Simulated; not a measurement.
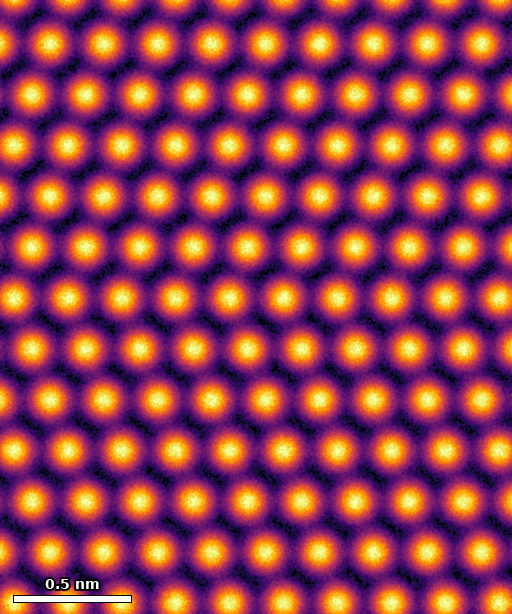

Dark-field STEM-like image of Ru (Fm-3m, No. 225) along [110]. The image is simulated as a sum over atoms of Z^1.8, blurred by a 1.30 Å probe (no channelling). The probe carries 15 % of its weight in a tail 2.5 times as wide. The display is stretched by a gamma of 0.65; percentages refer to the linear signal. Shot noise was added.

One planar defect was built into the perfect crystal by geometry alone, without relaxation. Host structure: the end point of a relaxation with DFT r2SCAN, scalar-relativistic, plane waves, PAW; the starting structure was generated, so it need not be a known form of this composition.

Where does the periodic pattern break, and how?

A twin boundary runs horizontally about 13 Å below the top edge. The part above it is the mirror image of the part below, so slanted rows of columns change direction there; the row on the boundary belongs to both.

Time and hardware: the r2SCAN cell relaxation behind this took 16 s of wall time on one thread (processor not recorded). The program was a development build.
